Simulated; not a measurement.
System: FeNi2.

```cif
data_structure
_symmetry_space_group_name_H-M 'P 1'
_symmetry_Int_Tables_number 1
_cell_length_a 5.4140
_cell_length_b 5.4140
_cell_length_c 5.4140
_cell_angle_alpha 90.000
_cell_angle_beta 90.000
_cell_angle_gamma 90.000
_cell_volume 158.69
loop_
_atom_site_label
_atom_site_type_symbol
_atom_site_fract_x
_atom_site_fract_y
_atom_site_fract_z
_atom_site_occupancy
Fe1 Fe 0.00000 0.00000 0.00000 1
Fe2 Fe 0.50000 0.50000 0.00000 1
Fe3 Fe 0.50000 0.00000 0.50000 1
Fe4 Fe 0.00000 0.50000 0.50000 1
Ni1 Ni 0.25000 0.25000 0.25000 1
Ni2 Ni 0.75000 0.75000 0.25000 1
Ni3 Ni 0.75000 0.25000 0.75000 1
Ni4 Ni 0.25000 0.75000 0.75000 1
Ni5 Ni 0.75000 0.25000 0.25000 1
Ni6 Ni 0.25000 0.75000 0.25000 1
Ni7 Ni 0.25000 0.25000 0.75000 1
Ni8 Ni 0.75000 0.75000 0.75000 1
```

Space group Fm-3m; a structure generated by program, which may or may not match a known phase; spin-polarised.

The calculation used DFT PBE, scalar-relativistic, plane waves, PAW.

Q: What will maps of the valence pseudo-density, electron localisation function and spin density show?

A: Fe–Ni (2.34 Å): ρ at the midpoint is about 0.43 e/Å³; the ELF is about 0.25 at the midpoint; no localised pair shows between them.
The largest spin moments sit on Fe: +2.7 μB (×4); Ni: +0.8 μB (×8) in one cell of 12 atoms: parallel main moments (a ferromagnetic arrangement) in this solution. The cell of the calculation (3 atoms) carries 4.1 μB of net spin moment.

Q: Metal or insulator at this level of theory?

A: It is metallic or semimetallic at this level of theory: no gap opens.

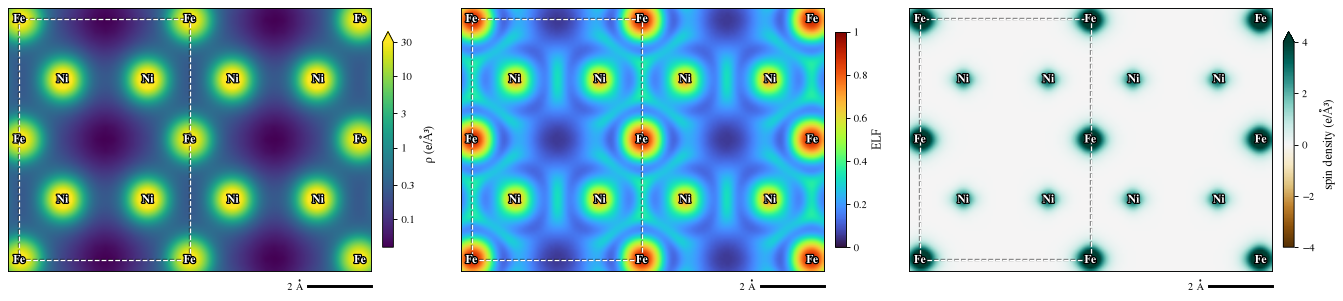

Computed valence pseudo-density, electron localisation function and spin density on the (101) plane of the conventional cell, in this order. 

The density is the valence pseudo-density of a PAW calculation; it isn't the true density close to the nuclei.

Run time: the PBE cell relaxation behind this (3 atoms in its input) took 57 s on one thread of Arm Neoverse V2, with a peak memory of 0.5 GiB. Launch command: `dft run input.yaml --threads 1 --pin off --max-ram 2560MiB --backend cpu --events-out ev --progress --plain --runs-dir out`. The host was shared, and the program was a development build.
